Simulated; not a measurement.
Band-structure calculation of ZnO (part 2 of 2)

The same run, continued: ZnO (P6₃/mmc, 4 atoms in the cell); DFT, dielectric-dependent PBE0 (fraction 1/eps_inf of PBE), plane waves, PAW, no spin polarisation; cutoff 420 eV, 6×6×4 k-mesh, fixed occupations. The structure was built on a prototype by a generator. The geometry comes from this level: r2SCAN.

Geometry of the input (Å; fractional positions):
```
3.4165  0.0000  0.0000
-1.7083  2.9588  0.0000
0.0000  0.0000  4.4776
Zn 0.3333  0.6667  0.2500
Zn 0.6667  0.3333  0.7500
O  0.6667  0.3333  0.2500
O  0.3333  0.6667  0.7500
```

Output, continued
```
  k-point 0: bands = ["-12.8490", "-11.6135", "-0.1267", "-0.1267", "-0.0466", "-0.0466", "0.8833", "0.8833", "0.9704", "1.2766", "1.2766", "1.3235", "1.6522", "5.5217", "5.5217", "5.6558", "6.3952", "6.3952", "9.4191", "13.7377", "18.8341", "20.2400", "20.2400"]
  k-point 1: bands = ["-12.6654", "-11.7870", "-0.1600", "-0.1600", "-0.1134", "-0.1134", "0.4138", "0.6636", "0.9912", "0.9912", "1.2589", "1.2589", "2.9109", "4.9694", "5.6801", "5.6801", "6.2997", "6.2997", "10.8011", "13.8398", "18.8068", "20.1318", "20.1318"]
  k-point 2: bands = ["-12.2216", "-12.2216", "-0.1819", "-0.1819", "-0.1819", "-0.1819", "0.2155", "0.2155", "1.1653", "1.1653", "1.1653", "1.1653", "4.0443", "4.0443", "6.0222", "6.0222", "6.0222", "6.0222", "12.9233", "12.9233", "20.3770", "20.3770", "20.3770"]
  k-point 20: bands = ["-11.7822", "-11.7822", "-0.2197", "-0.2197", "0.3799", "0.3799", "0.6287", "0.6287", "0.9441", "0.9441", "1.4612", "1.4612", "2.4515", "2.4515", "3.0845", "3.0845", "6.4579", "6.4579", "16.9407", "16.9407", "17.0348", "17.0348", "18.1296"]
```

File bands.tsv
```
# k_distance	band_0	band_1	band_2	band_3	band_4	band_5	band_6	band_7	band_8	band_9	band_10	band_11	band_12	band_13	band_14	band_15	band_16	band_17	band_18	band_19	band_20	band_21	band_22
# fermi_ev = 6.457871
# lock_threshold_ev = 1e-6
# [0, 0, 0] at k_distance = 0.000000
# [0.5, 0, 0] at k_distance = 1.061778
# [0.3333333333, 0.3333333333, 0] at k_distance = 1.674795
# [0, 0, 0.5] at k_distance = 3.087398
# [0.5, 0, 0.5] at k_distance = 4.149175
# [0.3333333333, 0.3333333333, 0.5] at k_distance = 4.762193
# levels_relative_to = fermi_ev
# free_energy_ev = -7773.416233
# largest_residual_norms_ev = 3.673e-4 3.384e-4 1.254e-3 1.254e-3 1.018e-3 1.024e-3 1.128e-3 1.233e-3 8.168e-4 3.617e-3 1.395e-3 1.175e-3 1.166e-3 1.234e-3 7.602e-4 8.735e-4 6.690e-4 1.039e-3 1.040e-3 1.041e-3 8.380e-4 1.129e-3 5.993e-4
0.000000	-19.306852	-18.071360	-6.584606	-6.584606	-6.504465	-6.504465	-5.574539	-5.574539	-5.487454	-5.181294	-5.181294	-5.134339	-4.805670	-0.936161	-0.936161	-0.802068	-0.062647	-0.062647	2.961234	7.279879	12.376198	13.782095	13.782095
1.061778	-18.547836	-18.149457	-6.420229	-6.051405	-5.962329	-5.919069	-5.845628	-5.710370	-5.688569	-5.411820	-5.109612	-5.106589	-3.830222	-3.450326	-2.847903	-2.758390	-1.552138	-1.313532	8.211058	8.612389	10.410898	11.682218	14.215213
1.674795	-18.306730	-18.306730	-5.978342	-5.978342	-5.921505	-5.921505	-5.856816	-5.687871	-5.492207	-5.091806	-5.019662	-5.019662	-4.856168	-3.408815	-3.408815	-2.388223	-2.090386	-2.090386	9.908243	9.908243	10.036025	12.142402	14.445827
3.087398	-18.679440	-18.679440	-6.639728	-6.639728	-6.639728	-6.639728	-6.242355	-6.242355	-5.292611	-5.292611	-5.292611	-5.292611	-2.413522	-2.413522	-0.435697	-0.435697	-0.435697	-0.435697	6.465386	6.465386	13.919096	13.919096	13.919096
4.149175	-18.287581	-18.287581	-6.799278	-6.799278	-6.194451	-6.194451	-5.957989	-5.957989	-5.334672	-5.334672	-5.211677	-5.211677	-4.120767	-4.120767	-1.981106	-1.981106	-0.376965	-0.376965	8.251844	8.251844	11.388492	11.388492	13.457746
4.762193	-18.240089	-18.240089	-6.677554	-6.677554	-6.078006	-6.078006	-5.829124	-5.829124	-5.513742	-5.513742	-4.996646	-4.996646	-4.006412	-4.006412	-3.373361	-3.373361	0.000000	0.000000	10.482783	10.482783	10.576966	10.576966	11.671755
```

File rho_z.tsv
```
# z_ang	rho[e/angstrom^3]
# format = dft-planar-average/11
# lattice	3.416533510	0.000000000	0.000000000
# lattice	-1.708266755	2.958804813	0.000000000
# lattice	0.000000000	0.000000000	4.477567579
# sites	4
# site	30	0.000000000	1.972536542	1.119391895
# site	30	1.708266755	0.986268271	3.358175684
# site	8	1.708266755	0.986268271	1.119391895
# site	8	0.000000000	1.972536542	3.358175684
0.000000	1.294960e-1
0.149252	1.458981e-1
0.298505	2.023468e-1
0.447757	3.170422e-1
0.597009	5.353390e-1
0.746261	9.487755e-1
0.895514	1.588441e0
1.044766	2.162535e0
1.194018	2.162535e0
1.343270	1.588441e0
1.492523	9.487755e-1
1.641775	5.353390e-1
1.791027	3.170422e-1
1.940279	2.023468e-1
2.089532	1.458981e-1
2.238784	1.294960e-1
2.388036	1.458981e-1
2.537288	2.023468e-1
2.686541	3.170422e-1
2.835793	5.353390e-1
2.985045	9.487755e-1
3.134297	1.588441e0
3.283550	2.162535e0
3.432802	2.162535e0
3.582054	1.588441e0
3.731306	9.487755e-1
3.880559	5.353390e-1
4.029811	3.170422e-1
4.179063	2.023468e-1
4.328315	1.458981e-1
```

File v_z.tsv
```
# z_ang	v_es[eV]	v_tot[eV]
# format = dft-planar-average/11
# xc	{"exchange":"pbe","correlation":"pbe","exx":{"coeff":0.20362234006899496,"omega":null}}
# density_cutoff_ev	1680
# datasets	Zn=:simpson_from_first_knot:soft:fock:shift=0	O=:simpson_from_first_knot:soft:fock:shift=0
# lattice	3.416533510	0.000000000	0.000000000
# lattice	-1.708266755	2.958804813	0.000000000
# lattice	0.000000000	0.000000000	4.477567579
# sites	4
# site	30	0.000000000	1.972536542	1.119391895
# site	30	1.708266755	0.986268271	3.358175684
# site	8	1.708266755	0.986268271	1.119391895
# site	8	0.000000000	1.972536542	3.358175684
0.000000	1.047295e1	3.827056e0
0.149252	1.017321e1	3.669428e0
0.298505	9.045227e0	2.080489e0
0.447757	6.872343e0	-1.130579e0
0.597009	3.660972e0	-5.588855e0
0.746261	4.422039e-1	-9.979630e0
0.895514	-2.127609e0	-1.339586e1
1.044766	-3.592250e0	-1.530333e1
1.194018	-3.592250e0	-1.530333e1
1.343270	-2.127609e0	-1.339586e1
1.492523	4.422039e-1	-9.979630e0
1.641775	3.660972e0	-5.588855e0
1.791027	6.872343e0	-1.130579e0
1.940279	9.045227e0	2.080489e0
2.089532	1.017321e1	3.669428e0
2.238784	1.047295e1	3.827056e0
2.388036	1.017321e1	3.669428e0
2.537288	9.045227e0	2.080489e0
2.686541	6.872343e0	-1.130579e0
2.835793	3.660972e0	-5.588855e0
2.985045	4.422039e-1	-9.979630e0
3.134297	-2.127609e0	-1.339586e1
3.283550	-3.592250e0	-1.530333e1
3.432802	-3.592250e0	-1.530333e1
3.582054	-2.127609e0	-1.339586e1
3.731306	4.422039e-1	-9.979630e0
3.880559	3.660972e0	-5.588855e0
4.029811	6.872343e0	-1.130579e0
4.179063	9.045227e0	2.080489e0
4.328315	1.017321e1	3.669428e0
```

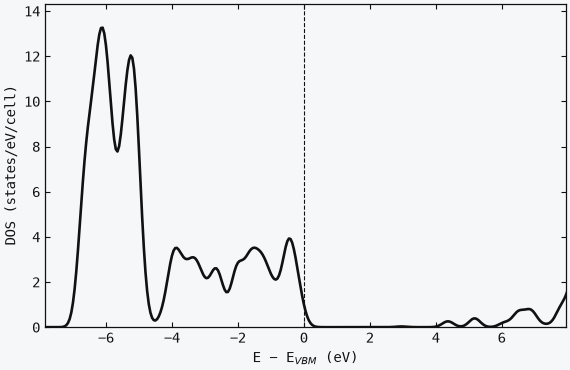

**Figure 1.** Density of states (the curve is built from the levels of the k mesh with Gaussians 0.4 eV wide, which also blur the band edges), with energies from the valence-band top. There is a gap of 2.96 eV on the k-point mesh. Small ripples come from the finite k-point mesh.

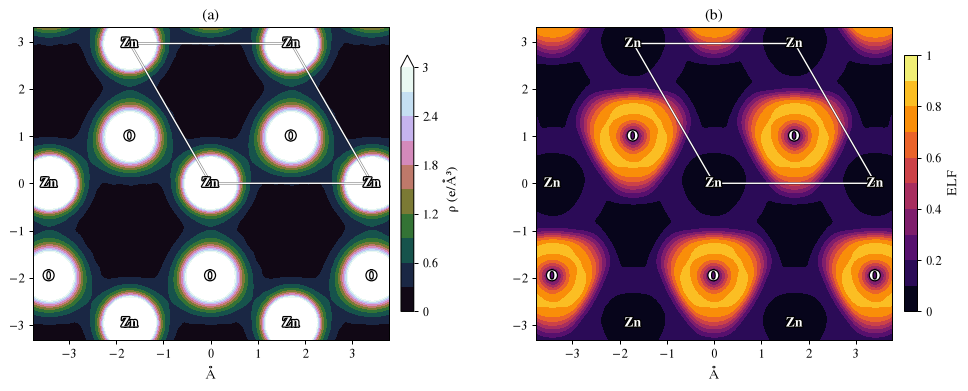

**Figure 2.** (a) valence pseudo-density; (b) electron localisation function on the (001) plane of the conventional cell. The plane passes through Zn and O nuclei. Zn–O (1.97 Å): the density is about 0.59 e/Å³ at the midpoint; the ELF is about 0.25 at the midpoint. Away from the nuclei the density in this plane falls to 0.03 e/Å³ at its lowest. The fields are those of the smooth PAW valence density.

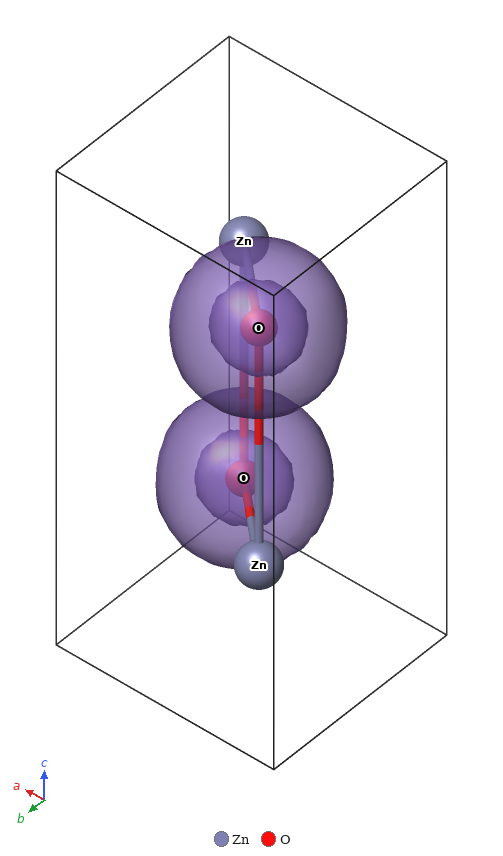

**Figure 3.** Isosurface of the ELF at 0.75 (purple), seen at an oblique angle. Core shells and regions of very low density are left out. Sticks mark near contacts. The outline is the cell set on symmetry axes. Values along some short contacts: Zn–O (1.97 Å): the ELF is about 0.25 at the midpoint. Zn–O (2.24 Å): the ELF peaks at about 0.85 in the valence shell of O, 0.6 Å from its nucleus, and drops to about 0.10 between the two atoms, as expected for ionic bonding with no shared pair.

Cost: the run behind this (4 atoms in its input) took 4.1 min on 2 threads (processor not recorded). Launch command: `dft run input.yaml --threads 2 --pin off --max-ram 2211MiB --backend cpu --events-out ev --progress --plain --runs-dir out`. The program was a development build.
